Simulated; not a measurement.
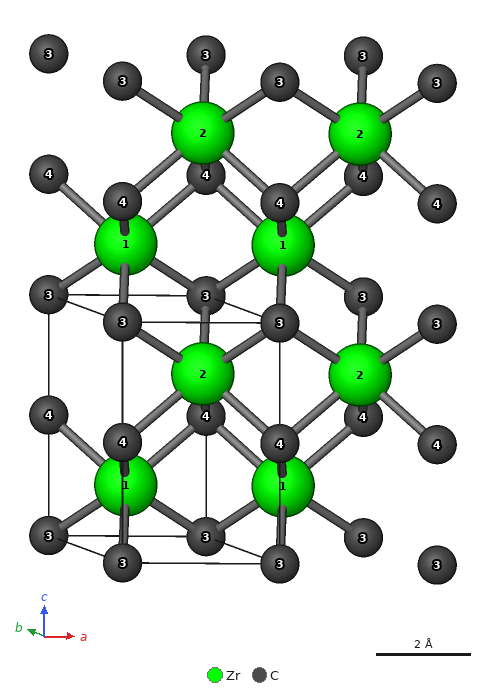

Reference structure: a crystal of ZrC (built on the antiNiAs type). Style: ball-and-stick. Shown: the cell of the calculation, repeated 2 × 1 × 2 with one cell outlined, slightly off an axis.

Level of theory: DFT PBEsol, scalar-relativistic, plane waves, PAW. (plane-wave cutoff 420 eV; k-point mesh 10 × 10 × 6; occupations gaussian; smearing width 0.05 eV; no spin polarisation)

The variant: The cell is strained by −2.0 % along a and none across it (volume −2.0 %), the atoms keeping their fractional coordinates. No relaxation follows.

What does the calculation give for the changed structure?

Answer. Some distances before and after: C–Zr 2.334 → 2.310 to 2.334 Å. The space group (tolerance 0.01 Å) goes from P6_3/mmc (No. 194) to Cmcm (No. 63). It costs 6.7 meV per atom. Pressure: 0.0 GPa before, 5.0 GPa after. The principal stresses (compression positive) are 8.7 GPa along a, 3.9 GPa along c, 2.5 GPa along [1 2 0]. The largest forces, 0.022 eV/Å, act on Zr1 and Zr2.

Drawn alike, the variant:

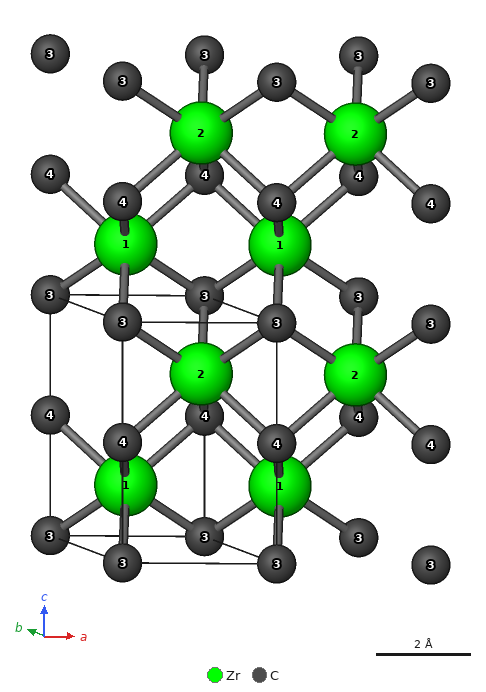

Wall time of the runs with 4 atoms in the input: PBEsol single point, 2.6 s; PBEsol cell relaxation, 12 s. They ran on 4 threads (processor not recorded). The times give a sense of scale, and aren't a controlled comparison. The program was a development build.
